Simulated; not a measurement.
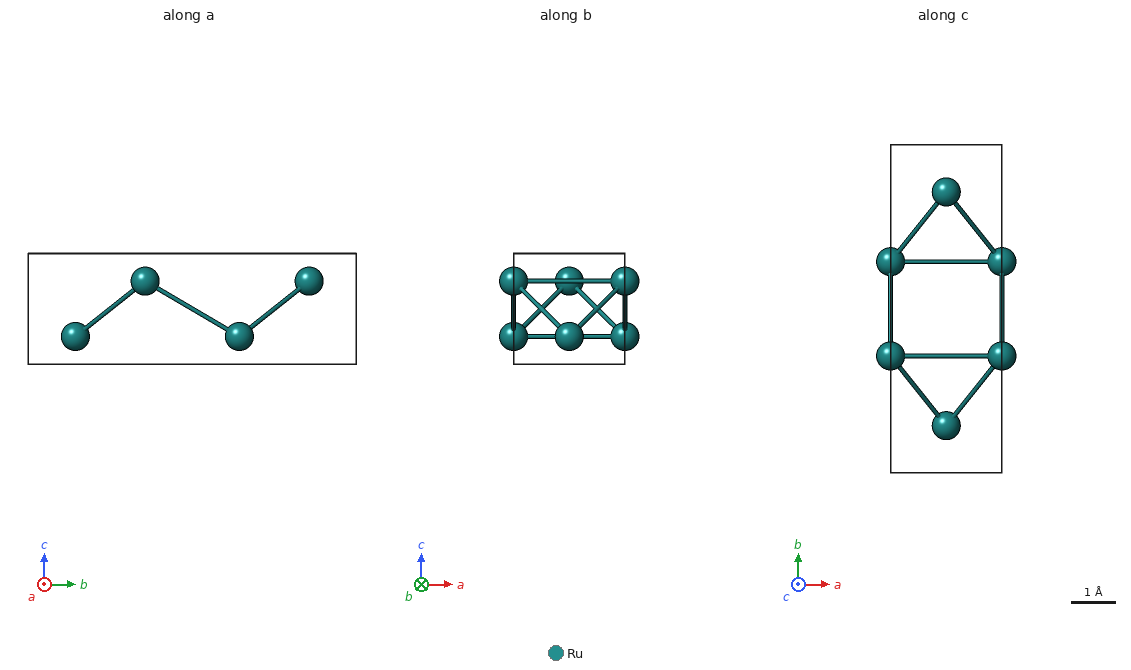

Structure drawing (ball-and-stick), viewed along the a axis, along the b axis and along the c axis. Atoms at the boundary of the conventional unit cell (the box) are drawn once for each face, edge or corner they touch.

Lattice parameters: a = 2.563 Å, b = 7.550 Å, c = 2.548 Å, α = 90.00°, β = 90.00°, γ = 90.00°. Put a along x and b in the xy plane.

Q: Put the structure into a POSCAR file, with free fractional coordinates to two decimals.

A:
```
Ru
1.0
     2.563    0.000    0.000
     0.000    7.550    0.000
     0.000    0.000    2.548
Ru
4
Direct
  0.50 0.86 0.75
  0.00 0.64 0.25
  0.00 0.36 0.75
  0.50 0.14 0.25
```

The initial geometry was a structure type filled with this element by a generator (whether the element takes this form wasn't checked). Earlier steps of the study may have refined or changed the cell and positions. It was run through an electronic-structure code as a DFT input.

At this level of theory the cell isn't at rest (compressed, at 56 GPa), so its distances can differ from those at equilibrium, the more so the softer the solid.

Cost: the run behind this (2 atoms in its input) took 9.2 s on 2 threads of Intel Xeon 6975P-C (Granite Rapids). The host was shared, so the time is rough. The program was a development build.
